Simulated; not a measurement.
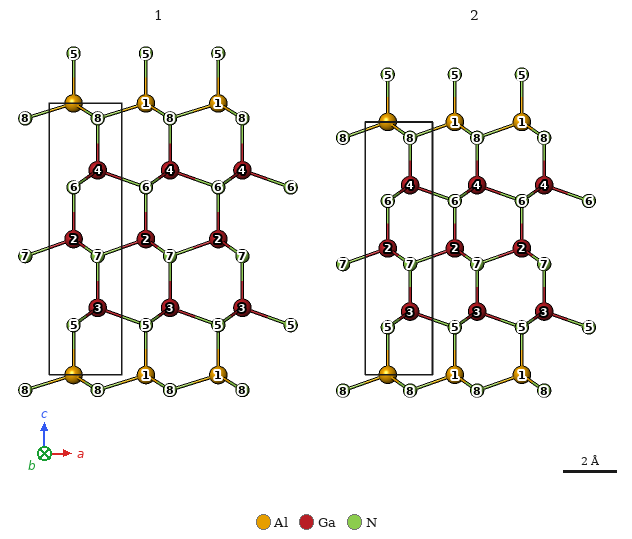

Two geometries of solid AlGa₃N₄ (a generated structure, set up in P3m1), drawn at one scale. One is the start of a relaxation, the other its converged end. Style: ball-and-stick. Shown: the cell of the calculation, repeated 3 × 1 × 1 with one cell outlined, along the b axis.

All numbers below come from an electronic-structure code, DFT, PBE, plane waves, PAW. (plane-wave cutoff 420 eV; k-point mesh 12 × 12 × 4; occupations fermi dirac; smearing width 0.02 eV; no spin polarisation; cell and atoms relaxed; force threshold 0.005 eV/Å)

Which of the two is the end point?

Structure 1 is the relaxed one. The energy falls by 397 meV per atom in 8 accepted moves (10 points after the start). The largest force component goes from 1.7 to 0.0016 eV/Å. Pressure: 65.19 GPa at the start and 0.01 GPa at the end. At 2 points the geometry stayed and the basis and grid were re-selected for the new cell (energy shift of 19.8 meV per atom at most each time). The largest move relative to the cell is that of N8, 0.064 Å along +c. By element the largest moves are N 0.064 Å, Ga 0.038 Å, Al 0.011 Å. The volume changes by +25.3 %, with a = b 2.959 → 3.195 Å (+8.0 %), c 9.666 → 10.387 Å (+7.5 %). Near-neighbour distances that change, for instance: Ga2–N6 1.812 → 1.977 Å, Ga2–N7 1.812 → 1.957 Å, Al1–N8 1.812 → 1.932 Å, Al1–N5 1.812 → 1.907 Å. Among the angles between lasting bonds that change: N5–Al1–N8 109.5° → 107.3°, Al1–N8–Ga4 109.5° → 107.3°, N8–Al1–N8 109.5° → 111.6°. The space group stays P3m1 (No. 156).
